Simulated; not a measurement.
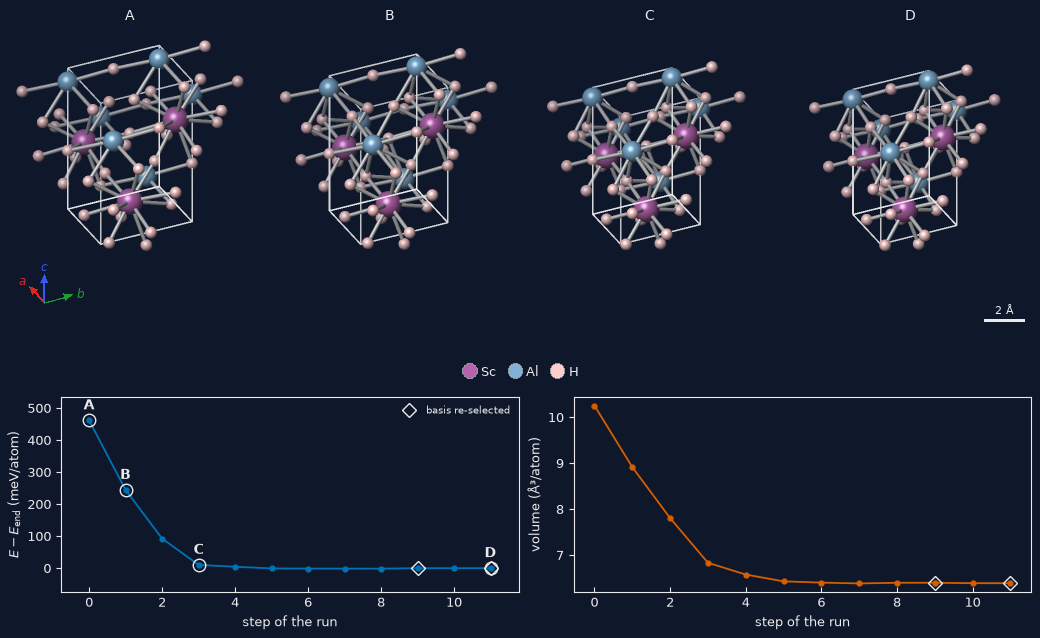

Frames of a relaxation of crystalline ScAlH6 (built on the LaYMg6-38 type type), marked on the history of the run. A ball-and-stick model of the conventional cell (2 times the calculation's cell), seen from a free direction. Lengths and directions refer to the drawn axes.

Theory: DFT, PBEsol, plane waves, PAW. Settings: plane-wave cutoff 420 eV; k-point mesh 6 × 6 × 6; occupations fermi dirac; smearing width 0.03 eV; no spin polarisation; cell and atoms relaxed; force threshold 0.01 eV/Å; at most 120 steps.

What happens along the run?

The largest moves relative to the cell, 0.17 Å, are those of H atoms. By element the largest moves are H 0.17 Å, Sc 0.12 Å, Al 0.11 Å. Cell: a 3.829 → 3.233 Å (−15.6 %), b 5.137 → 4.273 Å (−16.8 %), c 8.340 → 7.400 Å (−11.3 %). Volume −37.7 %. Near-neighbour distances that change, for instance: Sc–Sc 3.829 → 3.233 Å, H–Sc 2.462 → 1.987 Å, H–Sc 2.432 → 1.987 Å, H–Sc 2.573 → 2.137 Å. Bond angles that change, for instance: Sc–H–Sc 102.1° → 108.9°, Sc–H–Sc 103.9° → 108.9°, Sc–H–Sc 174.0° → 177.5°. The space group (tolerance 0.01 Å) goes from Amm2 (No. 38) to P-6m2 (No. 187). Over 9 accepted moves (11 points after the start) the energy falls by 461 meV per atom. Largest force component: 0.88 eV/Å at the start, 0.001 eV/Å at the end. Pressure: −21.91 GPa at the start and 0.00 GPa at the end. The SCF was repeated twice at an unchanged geometry on a basis and grid sized afresh for the cell, which shifted the energy by 1.3 meV per atom at most. Energy changes below include the shifts from bases selected anew. From step 0 to 1: H atoms move most (0.07 Å), volume −13.0 %, energy −217 meV per atom. From step 1 to 3: the Sc atom moves most (0.09 Å), volume −23.3 %, energy −234 meV per atom. From step 3 to 11: H atoms move most (0.07 Å), volume −6.5 %, energy −10.3 meV per atom.

| step | E − E(0), meV/atom | largest force component, eV/Å | pressure, GPa | volume, Å³/atom | note |
| --- | --- | --- | --- | --- | --- |
| 0 | 0.00 | 0.8831 | -21.91 | 10.254 |  |
| 1 | -217.21 | 0.6920 | -20.22 | 8.916 |  |
| 2 | -368.99 | 0.4861 | -15.51 | 7.807 |  |
| 3 | -451.17 | 0.2038 | -5.94 | 6.835 |  |
| 4 | -456.91 | 0.2782 | -2.04 | 6.578 |  |
| 5 | -462.12 | 0.0273 | -0.24 | 6.430 |  |
| 6 | -462.62 | 0.0281 | 0.01 | 6.402 |  |
| 7 | -462.72 | 0.0304 | 0.28 | 6.384 |  |
| 8 | -462.78 | 0.0037 | 0.00 | 6.399 |  |
| 9 | -461.45 | 0.0039 | -0.13 | 6.399 | same geometry, new basis |
| 10 | -461.47 | 0.0010 | 0.01 | 6.389 |  |
| 11 | -461.46 | 0.0010 | 0.00 | 6.389 | same geometry, new basis |

The PBEsol relaxation behind this (8 atoms in its input) took 24 s of wall time on 4 threads of Arm Neoverse V1, with a peak memory of 0.47 GiB. Launch command: `dft run input.yaml --threads 4 --pin off --max-ram 4608MiB --backend cpu --events-out ev --progress --plain --runs-dir out`. The host was shared, so the time is rough. The program was a development build.
